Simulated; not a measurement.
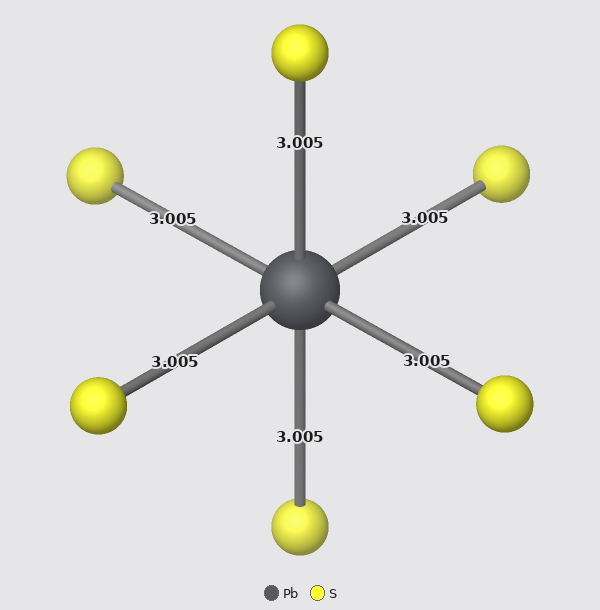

The surroundings of site Pb1 (at 0.500, 0.000, 0.000) in PbS (Fm-3m, No. 225), with bond lengths in Å.

Origin of the cell: coordinates from a relaxation with the program, DFT PBE, scalar-relativistic, plane waves, PAW; the starting structure was generated, so it need not be a known form of this composition.

```
CELL_PARAMETERS angstrom
6.01005 0.00000 0.00000
0.00000 6.01005 0.00000
0.00000 0.00000 6.01005
ATOMIC_POSITIONS crystal
Pb 0.50000 0.00000 0.00000
S 0.00000 0.00000 0.00000
Pb 0.50000 0.50000 0.50000
S 0.00000 0.50000 0.50000
Pb 0.00000 0.00000 0.50000
S 0.50000 0.00000 0.50000
Pb 0.00000 0.50000 0.00000
S 0.50000 0.50000 0.00000
```

Bond valence s = exp((R0 − d)/b), R0 fitted to published crystal structures with b = 0.37 Å; R0 in Å: Pb2+–S 2.545.

**Calculate the bond-valence sum of Pb1 from the bonds drawn.**

6 × 0.288 = 1.73 v.u., against a formal valence of 2: underbonded (bonds long for this ion) by 0.27.

**And over the whole structure?**

```
site              x, y, z  formal valence  bond-valence sum  difference
 Pb1  0.500, 0.000, 0.000              +2              1.73       -0.27
  S1  0.000, 0.000, 0.000              −2              1.73       -0.27
```

These sums include all anions within 5 Å. The global instability index (root mean square of the differences over all atoms) is 0.27 v.u.: above 0.2, which by the usual rule of thumb marks a strained structure, or a parameter that doesn't suit the bond. Cells relaxed with PBE tend to have slightly long bonds, which would lower such sums; a cell held at other lengths needn't follow.

Run time: the PBE cell relaxation behind this (2 atoms in its input) took 4.9 s of wall time on one thread of Intel Xeon Platinum 8488C (Sapphire Rapids), with a peak memory of 0.41 GiB. Command: `dft run input.yaml --threads 1 --pin off --max-ram 2048MiB --backend cpu --events-out ev --progress --plain --runs-dir out`. The host was shared, so the time is rough. The program was a development build.
